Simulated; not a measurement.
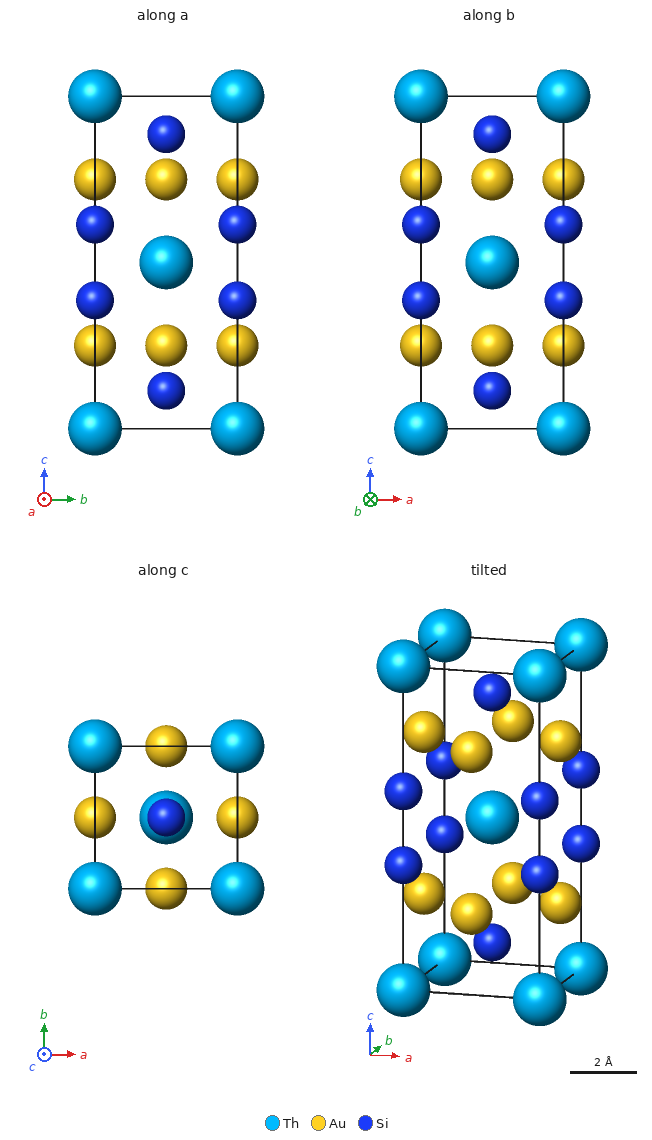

Figure: spheres-only view along the a axis, along the b axis, along the c axis and slightly off an axis. The parallelepiped is the conventional unit cell.

Lattice parameters: a = 4.3671 Å, b = 4.3671 Å, c = 10.1857 Å, α = 90.000°, β = 90.000°, γ = 90.000°.

> Set out the cell and atoms as a CIF with its space group and independent sites, with free fractional coordinates to two decimals.

```cif
data_structure
_symmetry_space_group_name_H-M 'I 4/m m m'
_symmetry_Int_Tables_number 139
_cell_length_a 4.3671
_cell_length_b 4.3671
_cell_length_c 10.1857
_cell_angle_alpha 90.000
_cell_angle_beta 90.000
_cell_angle_gamma 90.000
_cell_volume 194.26
loop_
_atom_site_label
_atom_site_type_symbol
_atom_site_symmetry_multiplicity
_atom_site_Wyckoff_symbol
_atom_site_fract_x
_atom_site_fract_y
_atom_site_fract_z
_atom_site_occupancy
Th1 Th 2 a 0.00 0.00 0.00 1
Au1 Au 4 d 0.00 0.50 0.25 1
Si1 Si 4 e 0.00 0.00 0.39 1
```

Its origin is a structure type known for this compound. The cell was then set to another volume. It was relaxed at fixed volume with the program, DFT PBE, scalar-relativistic, plane waves, PAW.

The PBE fixed-volume relaxation behind this (5 atoms in its input) took 3.2 s of wall time on 8 threads of Arm Neoverse V2. Command: `dft run input.yaml --threads 8 --pin off --max-ram 12288MiB --backend cpu --events-out ev --progress --plain --runs-dir out`. The host was shared, and the program was a development build.
